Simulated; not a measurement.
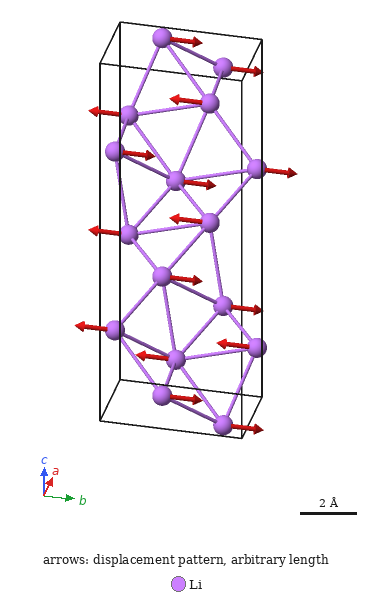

One vibrational mode of solid Li (a generated structure) at the zone centre. The red arrows are the displacements of the atoms (eigenvector over the root of the mass), of arbitrary overall length and sign. Style: ball-and-stick. Shown: the conventional cell (2 times the calculation's cell), from a free direction. Lengths and directions refer to the drawn axes.

The calculation used DFT PBE, scalar-relativistic, plane waves, PAW. (plane-wave cutoff 420 eV; k-point mesh 16 × 16 × 4; occupations fermi dirac; smearing width 0.15 eV; no spin polarisation)

The frequencies depend somewhat on the k-mesh and the smearing.

Q: What mode is this, and where does it lie in the spectrum?

A: This is the A_g mode at 3.70 THz, optical level 5 of 10, counted from below (close levels taken together), Raman-active by symmetry. All motion is along b; atoms of one kind move against one another, with no net shift of any sublattice.

The PBE phonon run behind this took 51 min of wall time on 4 threads of Arm Neoverse V1, with a peak memory of 3.8 GiB. Launch command: `dft run input.yaml --threads 4 --pin off --max-ram 8192MiB --backend cpu --events-out ev --progress --plain --runs-dir out`. The host was shared with other jobs. The program was a development build.
